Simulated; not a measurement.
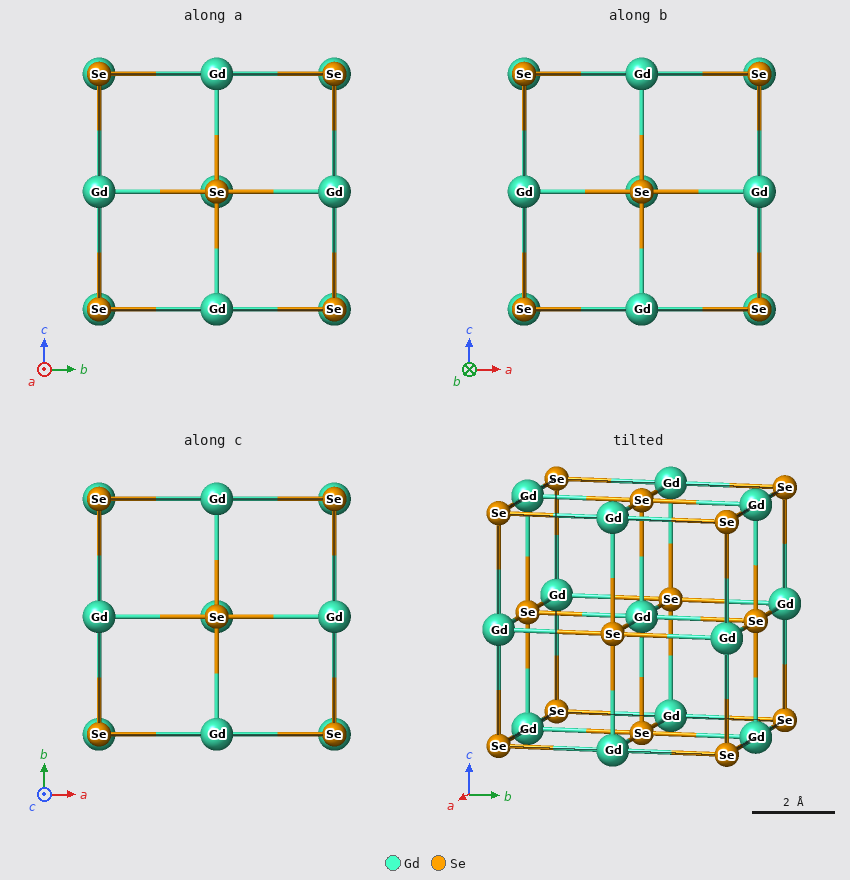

This ball-and-stick model is shown along the a axis, along the b axis, along the c axis and slightly off an axis. One conventional unit cell is framed, with atoms on its boundary repeated.

Lattice parameters: a = 5.776 Å, b = 5.776 Å, c = 5.776 Å, α = 90.00°, β = 90.00°, γ = 90.00°. Put a along x and b in the xy plane.

### Turn the picture into a POSCAR file.

```
Gd Se
1.0
     5.776    0.000    0.000
     0.000    5.776    0.000
     0.000    0.000    5.776
Gd Se
4 4
Direct
  0.5000 0.0000 0.0000
  0.5000 0.5000 0.5000
  0.0000 0.0000 0.5000
  0.0000 0.5000 0.0000
  0.0000 0.0000 0.0000
  0.0000 0.5000 0.5000
  0.5000 0.0000 0.5000
  0.5000 0.5000 0.0000
```

Its origin is a structure type known for this compound. The cell was then strained or its atoms displaced on purpose. A calculation with the program used it as input.

Run time: the PBE single point with spin-orbit coupling behind this (2 atoms in its input) needed 50 s of wall time on 4 threads of Arm Neoverse V1, with a peak memory of 0.88 GiB. The host was shared, and the program was a development build.
